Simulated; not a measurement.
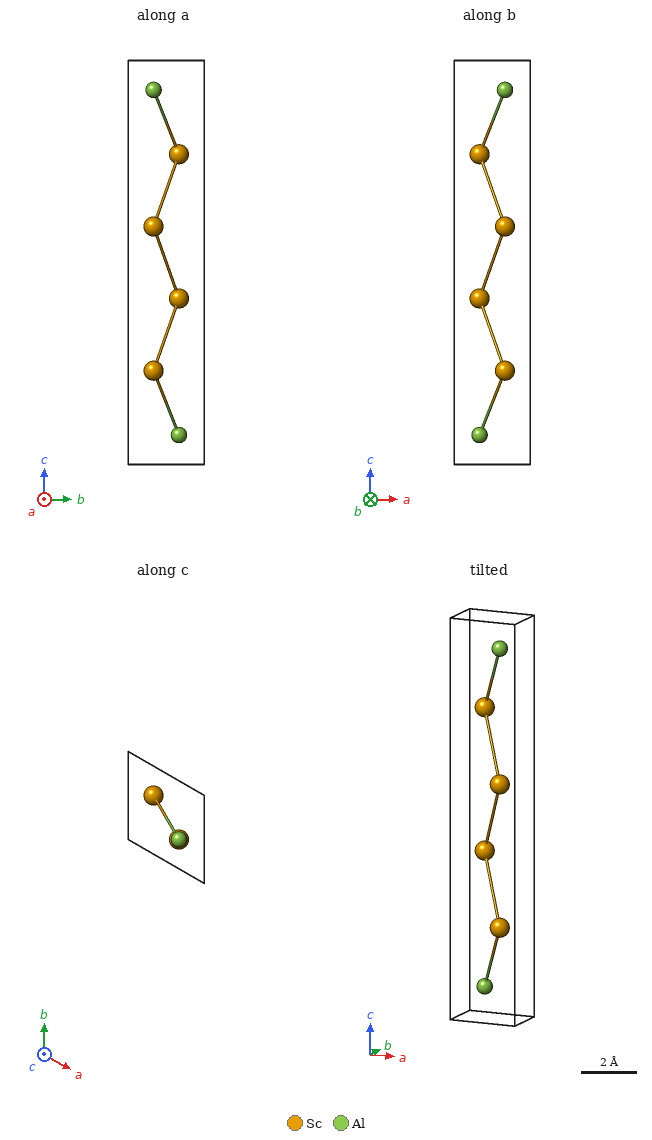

The crystal in a ball-and-stick representation, seen along the a axis, along the b axis, along the c axis and slightly off an axis. The lines enclose the conventional unit cell; boundary atoms appear with their images.

Lattice parameters: a = 3.2107 Å, b = 3.2107 Å, c = 14.7375 Å, α = 90.000°, β = 90.000°, γ = 120.000°.

Convert the drawing into a CIF in P1 with every atom of the cell, with free fractional coordinates to two decimals.

Answer.
```cif
data_structure
_symmetry_space_group_name_H-M 'P 1'
_symmetry_Int_Tables_number 1
_cell_length_a 3.2107
_cell_length_b 3.2107
_cell_length_c 14.7375
_cell_angle_alpha 90.000
_cell_angle_beta 90.000
_cell_angle_gamma 120.000
_cell_volume 131.57
loop_
_atom_site_label
_atom_site_type_symbol
_atom_site_fract_x
_atom_site_fract_y
_atom_site_fract_z
_atom_site_occupancy
Sc1 Sc 0.3333 0.6667 0.77 1
Sc2 Sc 0.3333 0.6667 0.41 1
Sc3 Sc 0.6667 0.3333 0.23 1
Sc4 Sc 0.6667 0.3333 0.59 1
Al1 Al 0.3333 0.6667 0.07 1
Al2 Al 0.6667 0.3333 0.93 1
```

Provenance: a structure type filled with these elements by a generator (whether the compound takes this form wasn't checked). Earlier steps of the study may have refined or changed the cell and positions. An electronic-structure calculation with the program was run on it.

Run time: the PBE single point behind this (6 atoms in its input) took 4.2 s of wall time on one thread of AMD EPYC 9R45 (Zen 5), with a peak memory of 0.49 GiB. Command: `dft run input.yaml --threads 1 --pin off --max-ram 2560MiB --backend cpu --events-out ev --progress --plain --runs-dir out`. The host was shared, and the program was a development build.
